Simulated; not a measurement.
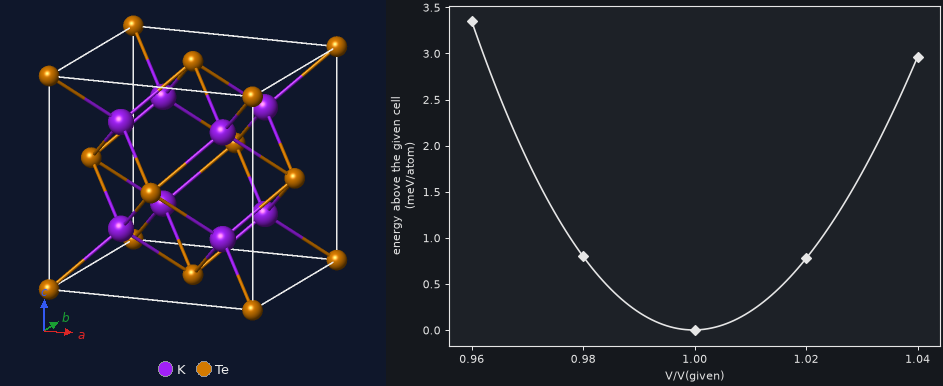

The plot gives the computed energy above the given cell against V/V(given) for K₂Te, space group Fm-3m (No. 225) (cell built by us, not taken from a database). The conventional cell is drawn beside the plot.

Starting cell:
```
K Te
1.0
     0.00000    4.04640    4.04640
     4.04640    0.00000    4.04640
     4.04640    4.04640    0.00000
K Te
2 1
Direct
  0.25000 0.25000 0.25000
  0.75000 0.75000 0.75000
  0.00000 0.00000 0.00000
```

Computed with an electronic-structure code: plane-wave density functional theory, PAW datasets, Gaussian smearing 0.05 eV: equation of state, the given cell scaled in volume with shape and atoms relaxed at each volume (as far as symmetry leaves them free); third-order Birch-Murnaghan fit. Level: PBEsol, no spin polarisation.

PAW set soft_2; wave cutoff 420 eV; k mesh 8×8×8; symmetry use detected.

V(given) is 44.17 Å³/atom.

This calculation gives: equilibrium volume 44.16 Å³/atom and bulk modulus 14.3 GPa.

Now K is replaced by O on all its sites, which gives TeO₂ in the same structure. The second calculation uses k mesh 10×10×10. Predict the effect.

The equilibrium volume falls from 44.16 to 12.58 Å³/atom (−72 %) and the bulk modulus rises from 14.3 to 176.1 GPa (+1131 %).

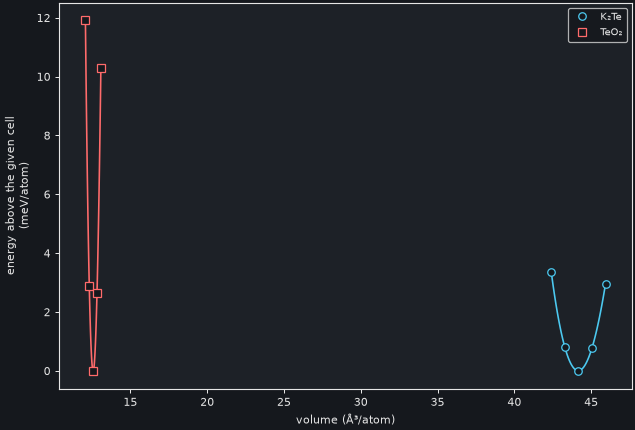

The two results together.

For TeO₂, limits of the calculation: a displaced or strained cell of this compound lies below its relaxed cell.

V0 and the bulk modulus come from third-order Birch–Murnaghan fits.

Run times: 10 of the runs behind this (PBEsol single point; inputs of 3 atoms) took 1.1 to 11 s of wall time each (median 2.3 s), on 4 threads (processor not recorded). The program was a development build.
